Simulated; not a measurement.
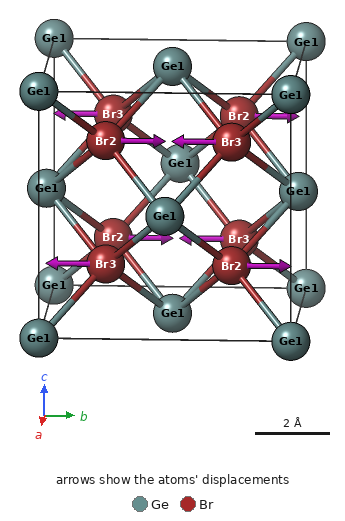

One vibrational mode of crystalline GeBr₂ (a generated structure) at a fixed volume at the zone centre. The purple arrows give the relative displacements of the atoms. Style: ball-and-stick. Shown: the conventional cell (4 times the calculation's cell), from a free direction. Lengths and directions refer to the drawn axes.

These are results of DFT PBEsol, spin-orbit coupling, plane waves, PAW, not measurements. (plane-wave cutoff 420 eV; k-point mesh 8 × 8 × 8; occupations fixed; spin-orbit)

Frequencies are those without the non-analytic (LO–TO) term.

**Describe the mode and give its frequency.**

This is the T₂g mode (triply degenerate; one member of the set is drawn) at 125 cm⁻¹, the highest optical level (1 lower level is imaginary, so the structure is unstable), Raman-active by symmetry. The Ge atoms stay at rest; atoms of one kind move against one another, with no net shift of their sublattice.

Time and hardware: the PBEsol phonon run with spin-orbit coupling behind this took 13 min of wall time on one thread of AMD EPYC 7R43 (Zen 3), with a peak memory of 2 GiB. The host was shared, so the time is rough. The program was a development build.
